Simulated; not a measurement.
## Single-point calculation, with input and output: Al

- system: Al (3 atoms in the cell)
- method: DFT, PBE, PAW with the program's default frozen-core files, scalar-relativistic, no spin polarisation

It belongs to a series of runs on one base structure; here: bulk in the slab's orientation, PAW files. Figures and captions count atoms from 1; the log counts them from 0 in places.

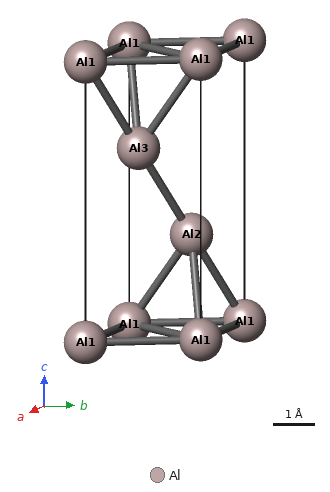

The structure (ball-and-stick view of the cell of the calculation, seen slightly off an axis; atoms are numbered from 1 in the order of the input). Near neighbours in the crystal (not all of them lie inside the picture): Al has 12 Al at 2.86 Å.

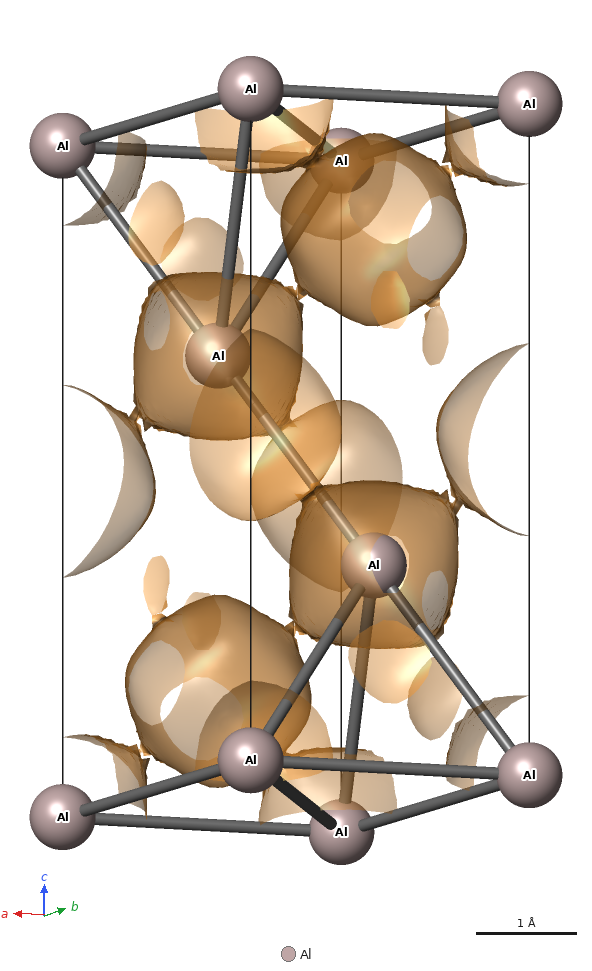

Isosurface of the electron localisation function at 0.5 (orange), seen at an oblique angle. Only the valence region is drawn (cores and ρ < 0.01 e/Å³ removed). Sticks mark near contacts. The outline is the calculation cell. Along the contacts the grid gives the following. Al–Al (2.86 Å): the ELF peaks at about 0.65 between the atoms. The plotted fields are those of the smooth pseudo-waves, so they aren't physical inside the PAW spheres.

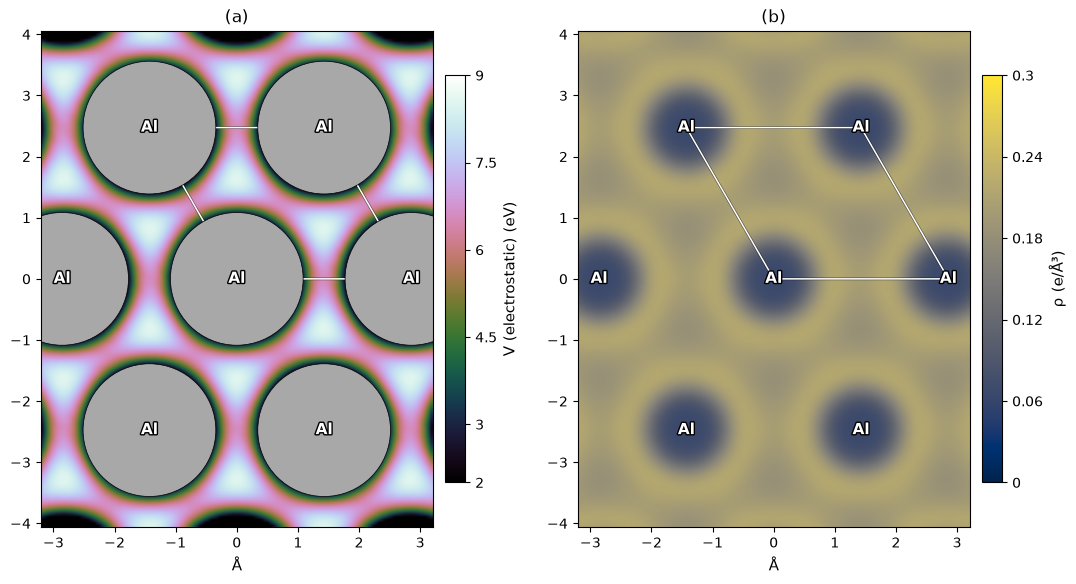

(a) electrostatic potential (local pseudopotential plus Hartree) felt by an electron; (b) valence pseudo-density on the (001) plane of the calculation cell. Grey discs, where drawn, cover atomic cores. Al–Al (2.86 Å): the density is about 0.2 e/Å³ at the midpoint. Away from the nuclei the density in this plane falls to 0.18 e/Å³ at its lowest. Outside the cores the potential energy rises away from the atoms and is highest about 1.6 Å from the nearest atoms; outside the discs it spans about 6 eV, and its zero is arbitrary.

The input and output of the run follow.

Input file
```yaml
crystal:
  lattice:
    - [0.0, 2.020547281, -2.020547281]
    - [-2.020547281, 0.0, 2.020547281]
    - [4.041094562, 4.041094562, 4.041094562]
  atoms:
    - { symbol: Al, position: [0.0, 0.0, 0.0] }
    - { symbol: Al, position: [0.333333333, 0.666666667, 0.333333333] }
    - { symbol: Al, position: [0.666666667, 0.333333333, 0.666666667] }
kpoints:
  mp_grid: { grid: [16, 16, 6] }
scf:
  occupations: { method: fermi_dirac, width: 0.08 }
hamiltonian:
  xc: pbe
  pseudopotentials: { kind: paw }
output:
  forces: true
  stress: true
  eigenvalues: true
  write_density: true
  write_potential: true
  elf: true
  volumetric_format: npy
```

Run as:
```bash
dft run input.yaml --threads 1 --pin off --max-ram 3584MiB --backend cpu --events-out ev --progress --plain --runs-dir out
```

The program's output
```
Engine: dft, aarch64-unknown-linux-gnu
Pseudopotentials: kind: paw
Pseudopotential: Al, paw, valence charge 3, recommended cutoff 420 eV (normal), Al.paw
Functional definition: PBE
  parameter kappa = 0.804
  parameter beta = 0.06672455060314922
  exchange = pbe_x(kappa = kappa, mu = beta*pi^2/3)
  correlation = pbe_c(beta = beta)
Crystal: 3 atoms, lattice volume = 49.495 Å³
Basis set: ecut = 420 eV, 959 PW (Γ), exchange–correlation on 40×40×96 points (8 copies of the dense FFT grid, shifted against one another)
Bands: 9, of which v1, the nominal top of the filled ones, is band 5 counted from 1 (4 counted from 0)
Symmetry: 36 space group operations
Space group: Fm-3m (ITA 225), of the structure as read, at distance tolerance 3.7e-5 Å
k-points: 162 of 1536
Non-local potential: Al, projectors of the file, l = 0: 2, l = 1: 2, l = 2: 1
PAW form: soft (Blöchl's): semilocal exchange-correlation on the pseudo side does not see the compensation charge
PAW one-centre angular grid: Al, 110 points (default); XC on 64 Gauss nodes
Initial density: superposition of atomic densities (neutral atoms: chi_scale 0, normalization atom), corrected by the library's trained network
Initial wavefunctions: pseudopotential atomic-orbital guess
Functional: x = pbe(κ = 0.804, μ = 0.2195149727645171), c = pbe(β = 0.06672455060314922)
SCF iter   1: F=—  HF=-1612.528541 eV  |F-HF|=—  |Δ(HF+E_count)|=         —  Δρ=4.65e-4  dr2=3.06e-5  ethr=1.77e-3  ⟨swp⟩=5.8  Hψ=11535  notcnv=0
preconditioner: auto → none  [metal: Δε(μ)=0.039 eV  Ē_g=8.162 eV  σ=0.080 eV  W_gap=0.12  n_scr=4 (ndim 8)  ℏωp=15.8 eV  f_vac=0.000  D(μ)=1.10/eV (n_scr^D=4)  sad-step TF]
SCF iter   2: F=—  HF=-1612.528693 eV  |F-HF|=—  |Δ(HF+E_count)|=   1.52e-4  Δρ=2.63e-4  dr2=1.12e-5  ethr=3.41e-7  ⟨swp⟩=2.2  Hψ=3369  notcnv=0  defer=1
SCF iter   3: F=—  HF=-1612.528726 eV  |F-HF|=—  |Δ(HF+E_count)|=   3.21e-5  Δρ=1.76e-5  dr2=1.19e-7  ethr=1.25e-7  ⟨swp⟩=2.0  Hψ=2142  notcnv=0  defer=1
iter 4 did not close the SCF: its close was put off for the readings that it lacked (scf_convergence_deferred on its scf_iter line)
SCF iter   4: F=-1612.528725 eV  HF=-1612.528725 eV  |F-HF|=8.73e-11  |Δ(HF+E_count)|=   3.74e-8  Δρ=5.97e-6  dr2=1.06e-8  ethr=1.32e-9  ⟨swp⟩=2.0  Hψ=2143  notcnv=0  defer=1
iter 5 did not close the SCF: its close was put off for the readings that it lacked (scf_convergence_deferred on its scf_iter line)
SCF iter   5: F=-1612.528725 eV  HF=-1612.528725 eV  |F-HF|=4.68e-11  |Δ(HF+E_count)|=   1.01e-9  Δρ=4.28e-7  dr2=1.03e-10  ethr=1.17e-10  ⟨swp⟩=2.5  Hψ=2163  notcnv=0  defer=1
SCF iter   6: F=-1612.528725 eV  HF=-1612.528725 eV  |F-HF|=6.82e-13  |Δ(HF+E_count)|=  4.09e-11  Δρ=6.84e-8  dr2=2.73e-12  ethr=1.14e-12  ⟨swp⟩=3.8  Hψ=6076  notcnv=0
SCF 1 converged in 6 iterations: F = -1612.528725 eV  dr2 = 2.73e-12
  greatest PAW one-centre occupation: 0.446 electrons in one spin orbital (limit 2), on the Al atom at site 2 (counted from 0), in its partial waves of l = 0
SCF converged after 6 iterations
Free energy (F): -1612.528725 eV
Harris-Foulkes:  -1612.528725 eV  (|F-HF|=6.82e-13)
Internal energy: -1612.505486 eV  (E = F + TS)
E sigma→0 (E₀):  -1612.517106 eV
Entropy (-TS):   -0.023239 eV (-7.746 meV/atom)
Fermi energy:    7.961250 eV
--- Per-component energies (eV) ---
  E_band       = 31.713001
  E_kinetic    = 68.294340
  E_local      = 29.700328  (includes V_loc(G=0)·N_el)
  E_nonlocal   = 30.941417
  E_hartree    = 0.311030
  E_xc         = -119.193998
  E_vxc        = -86.869537  (∫ρ·V_xc dr)
  E_paw        = -1402.005667  (= ΣΔE_a)
  E_vpaw       = -10.975602  (= ΣTr[D̂ρ^β])
  E_aug_tail   = -0.000007  (compensation charges beyond the density's cutoff)
  E_ewald      = -220.552929
  E_smearing   = -0.023239  (= −TS)
  E_closure    = -0.000000  (closes the sum)
  Σ components = -1612.528725   (vs F -1612.528725, Δ=0.00e0)
--- Forces (eV/Å), atoms counted from 1 ---
  atom   1  Al     0.00000000     0.00000000     0.00000000
  atom   2  Al     0.00000000     0.00000000     0.00000000
  atom   3  Al    -0.00000000     0.00000000     0.00000000
  max |Σ_I F_I| component: 1.25e-27 eV/Å
--- Stress (GPa, compression-positive) ---
       -0.028268       0.178884       0.178884
        0.178884      -0.028268       0.178884
        0.178884       0.178884      -0.028268
  P = ⅓ Tr σ = -0.0283 GPa (-0.283 kbar)
--- Band table (eV; the first three rows and the last of 162) ---
  k-point 0: bands = ["-3.1826", "-0.1941", "-0.1941", "8.4385", "8.4385", "18.6844", "18.6844", "18.6844", "18.6844"]
  k-point 1: bands = ["-3.0987", "-1.1007", "0.8699", "6.6412", "10.3666", "18.7407", "18.7407", "18.7654", "18.7654"]
  k-point 2: bands = ["-2.8474", "-1.8467", "2.0873", "4.9827", "12.4159", "16.7951", "18.9318", "18.9318", "18.9852"]
  k-point 161: bands = ["4.4208", "4.4208", "5.6944", "5.8604", "5.8604", "5.9527", "10.0425", "10.6816", "11.4281"]
```

File rho_z.tsv
```
# z_ang	rho[e/angstrom^3]
# format = dft-planar-average/11
# lattice	0.000000000	2.020547281	-2.020547281
# lattice	-2.020547281	0.000000000	2.020547281
# lattice	4.041094562	4.041094562	4.041094562
# sites	3
# site	13	0.000000000	0.000000000	0.000000000
# site	13	0.000000000	2.020547281	2.020547281
# site	13	2.020547281	4.041094562	2.020547281
0.000000	1.806403e-1
0.145820	1.808196e-1
0.291641	1.815085e-1
0.437461	1.829421e-1
0.583282	1.844396e-1
0.729102	1.843750e-1
0.874923	1.821544e-1
1.020743	1.792145e-1
1.166564	1.778571e-1
1.312384	1.792145e-1
1.458204	1.821544e-1
1.604025	1.843750e-1
1.749845	1.844396e-1
1.895666	1.829421e-1
2.041486	1.815085e-1
2.187307	1.808196e-1
2.333127	1.806403e-1
2.478947	1.808196e-1
2.624768	1.815085e-1
2.770588	1.829421e-1
2.916409	1.844396e-1
3.062229	1.843750e-1
3.208050	1.821544e-1
3.353870	1.792145e-1
3.499691	1.778571e-1
3.645511	1.792145e-1
3.791331	1.821544e-1
3.937152	1.843750e-1
4.082972	1.844396e-1
4.228793	1.829421e-1
4.374613	1.815085e-1
4.520434	1.808196e-1
4.666254	1.806403e-1
4.812075	1.808196e-1
4.957895	1.815085e-1
5.103715	1.829421e-1
5.249536	1.844396e-1
5.395356	1.843750e-1
5.541177	1.821544e-1
5.686997	1.792145e-1
5.832818	1.778571e-1
5.978638	1.792145e-1
6.124458	1.821544e-1
6.270279	1.843750e-1
6.416099	1.844396e-1
6.561920	1.829421e-1
6.707740	1.815085e-1
6.853561	1.808196e-1
```

File v_z.tsv
```
# z_ang	v_es[eV]	v_tot[eV]
# format = dft-planar-average/11
# xc	pbe
# density_cutoff_ev	1680
# datasets	Al=:simpson_from_first_knot:soft
# lattice	0.000000000	2.020547281	-2.020547281
# lattice	-2.020547281	0.000000000	2.020547281
# lattice	4.041094562	4.041094562	4.041094562
# sites	3
# site	13	0.000000000	0.000000000	0.000000000
# site	13	0.000000000	2.020547281	2.020547281
# site	13	2.020547281	4.041094562	2.020547281
0.000000	5.242341e-1	-1.068080e1
0.145820	5.866401e-1	-1.050815e1
0.291641	8.123731e-1	-9.943363e0
0.437461	1.367997e0	-8.854789e0
0.583282	2.496670e0	-7.182768e0
0.729102	4.178762e0	-5.267259e0
0.874923	5.909827e0	-3.498949e0
1.020743	7.065206e0	-2.277692e0
1.166564	7.433675e0	-1.886394e0
1.312384	7.065206e0	-2.277692e0
1.458204	5.909827e0	-3.498949e0
1.604025	4.178762e0	-5.267259e0
1.749845	2.496670e0	-7.182768e0
1.895666	1.367997e0	-8.854789e0
2.041486	8.123731e-1	-9.943363e0
2.187307	5.866401e-1	-1.050815e1
2.333127	5.242341e-1	-1.068080e1
2.478947	5.866401e-1	-1.050815e1
2.624768	8.123731e-1	-9.943363e0
2.770588	1.367997e0	-8.854789e0
2.916409	2.496670e0	-7.182768e0
3.062229	4.178762e0	-5.267259e0
3.208050	5.909827e0	-3.498949e0
3.353870	7.065206e0	-2.277692e0
3.499691	7.433675e0	-1.886394e0
3.645511	7.065206e0	-2.277692e0
3.791331	5.909827e0	-3.498949e0
3.937152	4.178762e0	-5.267259e0
4.082972	2.496670e0	-7.182768e0
4.228793	1.367997e0	-8.854789e0
4.374613	8.123731e-1	-9.943363e0
4.520434	5.866401e-1	-1.050815e1
4.666254	5.242341e-1	-1.068080e1
4.812075	5.866401e-1	-1.050815e1
4.957895	8.123731e-1	-9.943363e0
5.103715	1.367997e0	-8.854789e0
5.249536	2.496670e0	-7.182768e0
5.395356	4.178762e0	-5.267259e0
5.541177	5.909827e0	-3.498949e0
5.686997	7.065206e0	-2.277692e0
5.832818	7.433675e0	-1.886394e0
5.978638	7.065206e0	-2.277692e0
6.124458	5.909827e0	-3.498949e0
6.270279	4.178762e0	-5.267259e0
6.416099	2.496670e0	-7.182768e0
6.561920	1.367997e0	-8.854789e0
6.707740	8.123731e-1	-9.943363e0
6.853561	5.866401e-1	-1.050815e1
```

Key numbers

```tsv
quantity	value
outcome	converged
space group (tolerance 0.01 Å)	Fm-3m (225)
electrons treated	9
free energy	−1612.5287 eV
Fermi energy	7.961 eV
pressure	−0.03 GPa
largest force (length of the vector)	under 0.001 eV/Å
hardware	1 thread of Arm Neoverse V1, 24 GiB of memory available, shared host
wall time	5.2 s
peak memory	0.34 GiB
```
